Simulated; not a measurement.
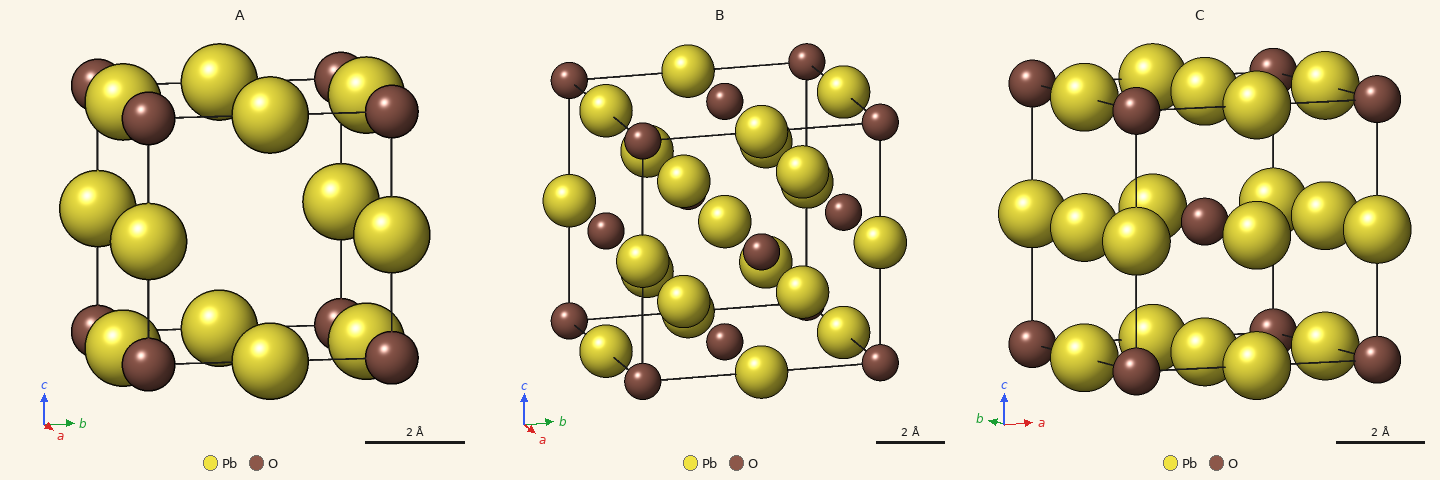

Three structures of Pb₃O, each relaxed to rest (conventional cells in solid outline, small ones repeated, each panel with its own scale). Method: DFT PBE, scalar-relativistic, plane waves, PAW, without spin polarisation.

### What are the structures shown?

A: ReO₃ type, Pm-3m; B: D0₃ (BiF₃ or Fe₃Al type), Fm-3m; C: 8 atoms a cell on a body-centred cubic lattice, Im-3m.

### Which of these is lowest in energy, and how far above it do the others lie?

A, then C (+275 meV/atom) and B (+308 meV/atom), energies at zero smearing.

### Collect the results in a table.

| panel | structure | E − E(lowest) (meV/atom) | volume (Å³/atom) | gap (eV) |
| --- | --- | --- | --- | --- |
| A | Pm-3m | 0 | 32.1 | metal |
| C | Im-3m | 275 | 27.1 | metal |
| B | Fm-3m | 308 | 24.6 | metal |

Some of these may be structure types tried for this composition rather than known phases, and the most stable form need not be among them. Gaps are taken on the k-mesh, the band path or extra points of each run.

Time and hardware: 3 timed runs behind this (PBE cell relaxation; inputs of 4 atoms) took 27 to 55 s of wall time each, on one thread of various Arm Neoverse and Intel Xeon processors. The hosts were shared, so the times are rough. The program was a development build.
